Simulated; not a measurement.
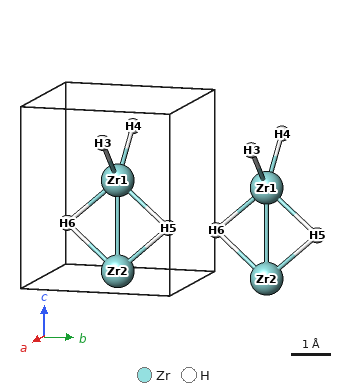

Solid ZrH₂ (a generated structure, set up in P4_2mc) (coarse preliminary run), before the relaxation. Style: ball-and-stick. Shown: the cell of the calculation, repeated 1 × 2 × 1 with one cell outlined, slightly off an axis.

Level of theory: DFT PBE, scalar-relativistic, plane waves, PAW.

Input file:
```yaml
crystal:
  lattice:
    - [4.0589902, 0.0, 0.0]
    - [0.0, 4.0589902, 0.0]
    - [0.0, 0.0, 4.80994285]
  atoms:
    - { symbol: Zr, position: [0.5, 0.5, 0.54819765] }
    - { symbol: Zr, position: [0.5, 0.5, 0.04819765] }
    - { symbol: H, position: [0.83964271, 0.5, 0.80075087] }
    - { symbol: H, position: [0.16035729, 0.5, 0.80075087] }
    - { symbol: H, position: [0.5, 0.83964271, 0.30075087] }
    - { symbol: H, position: [0.5, 0.16035729, 0.30075087] }
basis:
  ecutwfc: 420
kpoints:
  mp_grid: { grid: [4, 4, 4] }
hamiltonian:
  xc: pbe
scf:
  occupations: { method: gaussian, width: 0.1 }
  lower_state_search: "off"
output:
  forces: true
  stress: true
  eigenvalues: true
relax:
  adjacent_minimum: "off"
  f_tol: 0.04
  max_steps: 70
  cell: { stress_tol: 0.4 }
```

Launched with:
```bash
dft run input.yaml --threads 1 --pin off --max-ram 2560MiB --backend cpu --events-out ev --progress --plain --runs-dir out
```

Question: What does the optimiser find from here?

Answer: The energy falls by 475 meV per atom in 9 accepted moves (11 points after the start). Largest force component: 0.91 eV/Å at the start, 0.0072 eV/Å at the end. Pressure: 22.75 GPa at the start and 0.04 GPa at the end. At 2 points the geometry stayed and the basis and grid were re-selected for the new cell (energy shift of 19.1 meV per atom at most each time). The largest moves relative to the cell, 0.23 Å, are those of H3, H4, H5 and H6. H3 goes along −a. By element the largest moves are H 0.23 Å, Zr 0.01 Å. The volume changes by +11.3 %, with a = b 4.059 → 3.696 Å (−9.0 %), c 4.810 → 6.460 Å (+34.3 %). Among the contacts that change: Zr1–Zr2 2.405 → 3.230 Å, Zr1–H5 1.821 → 1.913 Å, Zr1–H3 1.837 → 1.913 Å. Bond angles that change, for instance: H5–Zr1–H6 98.4° → 64.8°, Zr1–H3–Zr2 82.2° → 115.2°, H3–Zr1–H4 97.2° → 64.8°. Within 0.06 Å the space group is P4_2/mmc at the start and P4_2/mmc at the end; at a tighter tolerance it can be lower.

The structure at the end:

```xyz
6
Lattice="3.6956 0.0000 0.0000 0.0000 3.6956 0.0000 0.0000 0.0000 6.4596" Properties=species:S:1:pos:R:3 pbc="T T T"
Zr    1.8478    1.8478    3.5521
Zr    1.8478    1.8478    0.3223
H     2.8729    1.8478    5.1670
H     0.8227    1.8478    5.1670
H     1.8478    2.8729    1.9372
H     1.8478    0.8227    1.9372
```

The end point in the same view:

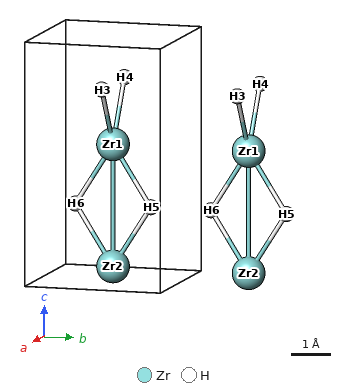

Limits of the set-up: the k-point mesh may be coarse for a cell with partly filled bands.

Cost: a run of the PBE cell relaxation behind this (6 atoms in its input) needed 40 s of wall time on one thread of Intel Xeon Platinum 8259CL (Skylake/Cascade Lake), with a peak memory of 0.36 GiB. The host was shared with other jobs. The program was a development build.
